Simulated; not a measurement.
# GeBr$_{2}$: what the fields show

```
CELL_PARAMETERS angstrom
8.53752 0.00605 0.00000
0.00188 7.08156 0.00000
0.00000 0.00000 30.21711
ATOMIC_POSITIONS crystal
Ge 0.00368 0.02113 0.26236
Ge 0.50365 0.97907 0.26724
Ge 0.24637 0.52079 0.26232
Ge 0.74628 0.47896 0.26710
Br 0.22279 0.18528 0.21362
Br 0.78165 0.14667 0.21064
Br 0.96835 0.35326 0.31881
Br 0.52729 0.31479 0.31589
Br 0.28163 0.85415 0.31887
Br 0.72298 0.81498 0.31592
Br 0.46830 0.64602 0.21064
Br 0.02703 0.68489 0.21360
```

A structure generated by program, which may or may not match a known phase.

The calculation used an electronic-structure code, DFT PBE, scalar-relativistic, plane waves, PAW.

In a PAW calculation such maps are meaningful between the atoms, not at the nuclei.

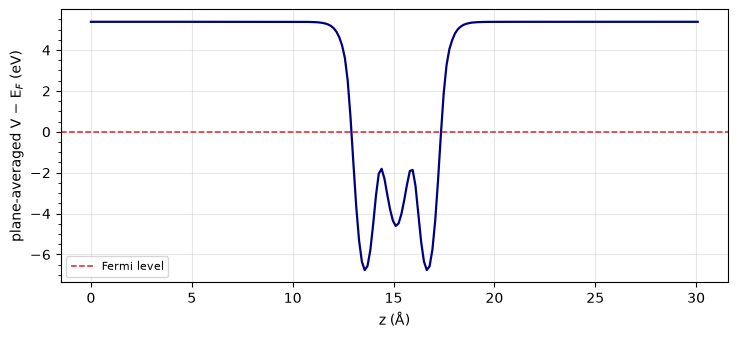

Figure 1. Plane average of the electrostatic potential (local pseudopotential plus Hartree) felt by an electron across the slab.

Q: How far above the Fermi level of the calculation is the vacuum level?

A: 5.4 eV. The slab has a gap, so where the Fermi level lies in it, or at its edge, is a convention, and this isn't a work function in the metallic sense.

Q: What are the slab's thickness and the vacuum gap?

A: The outermost nuclei are 3.3 Å apart, in 3 atomic planes; the rest of the cell's height, 26.9 Å, is vacuum.

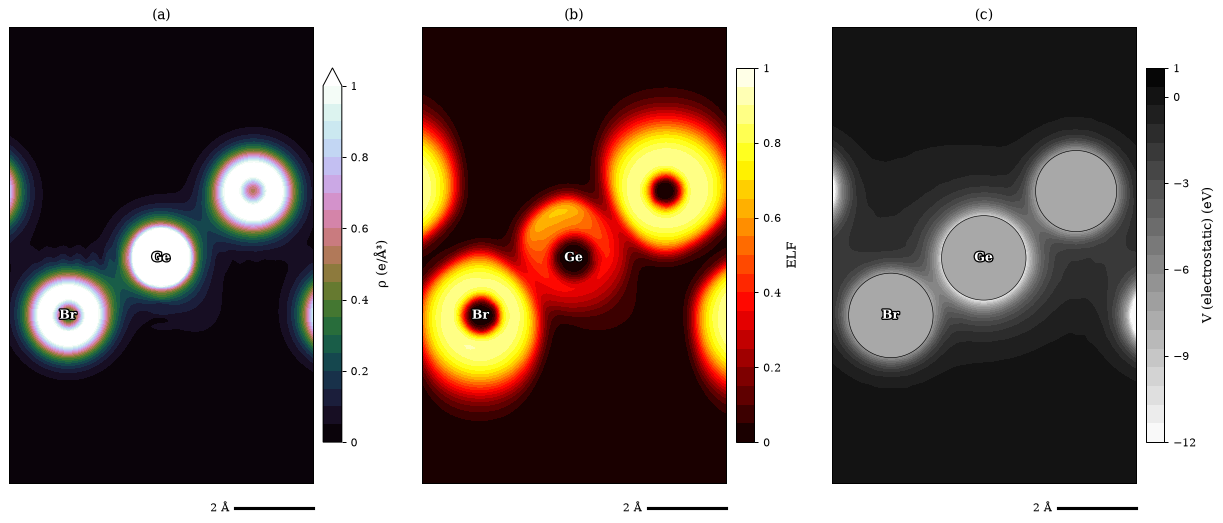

Figure 2. (a) valence pseudo-density; (b) electron localisation function; (c) electrostatic potential energy of an electron on the (100) plane of the calculation cell, a cut from vacuum to vacuum. Grey discs cover the atomic cores in the potential map.

Q: Read the bonding off the picture.

A:
- The section cuts through Ge and Br sites.
- Atoms just off the plane (Br, 0.3 Å away) can leave unmarked features too.
- Ge–Br (2.80 Å): the density is about 0.28 e/Å³ at the midpoint; the ELF is about 0.45 at the midpoint and 0.35 at its lowest between the atoms.
- The density dies away to nearly zero in the vacuum.
- The ELF also peaks beside Br, away from the bonds: lone-pair regions.
- Outside the cores the potential energy rises away from the atoms and is highest in the vacuum; its zero is arbitrary.

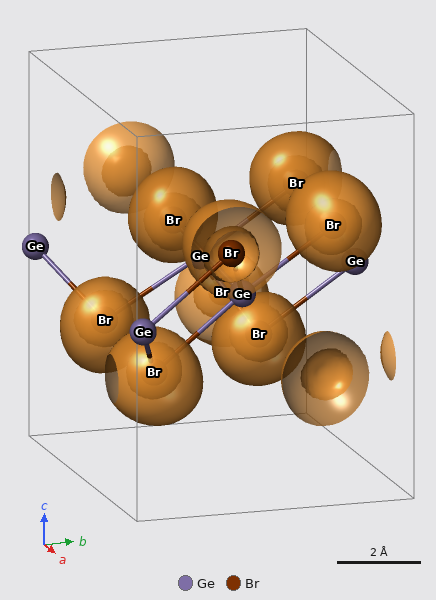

Figure 3. Isosurface of the ELF at 0.8 (orange), seen slightly off an axis. Only the valence region is drawn (cores and ρ < 0.01 e/Å³ removed). Sticks mark near contacts.

Q: Where are the electrons localised?

A: At this value the surface marks out eight regions wrapped around Br (the valence shell of each), counted in one cell of 12 atoms. Counts are for one cell; the picture repeats the cell along the surface.


Ge–Br (2.61 Å): the ELF is about 0.60 at the midpoint. Ge–Br (2.65 Å): the ELF is about 0.55 at the midpoint and 0.35 at its lowest between the atoms.

The PBE cell relaxation behind this (12 atoms in its input) took 77 s of wall time on 4 threads of Arm Neoverse V2, with a peak memory of 3.1 GiB. Command: `dft run input.yaml --threads 4 --pin off --max-ram 8192MiB --backend cpu --events-out ev --progress --plain --runs-dir out`. The host was shared, and the program was a development build.
